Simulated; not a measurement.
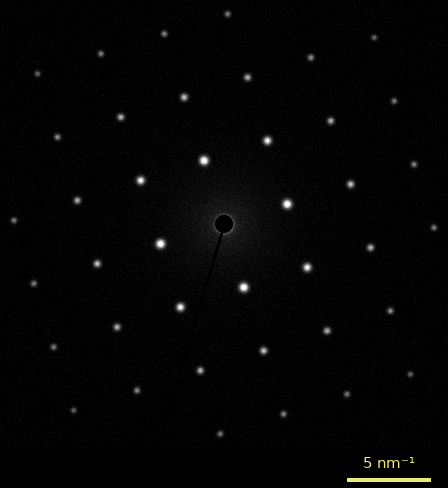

The pattern is a kinematic simulation for 200 kV electrons (no multiple scattering; isotropic B = 1 Å²).

It belongs to Ho, space group Fm-3m (No. 225), a = 4.997 Å. Structure: the input geometry of an electronic-structure calculation (not necessarily at equilibrium); the starting structure was generated, so it need not be a known form of this composition.

Q: Which low-index zone axis gives this pattern?

A: The spots form a square net with both shortest vectors at d = 2.50 Å, 90.0° apart. They index as 2 0 0 and 0 2 0, so the zone axis is [001] (or an equivalent direction of <001>).

Run time: the PBE+U single point behind this needed 2 s of wall time on 4 threads (processor not recorded). The program was a development build.
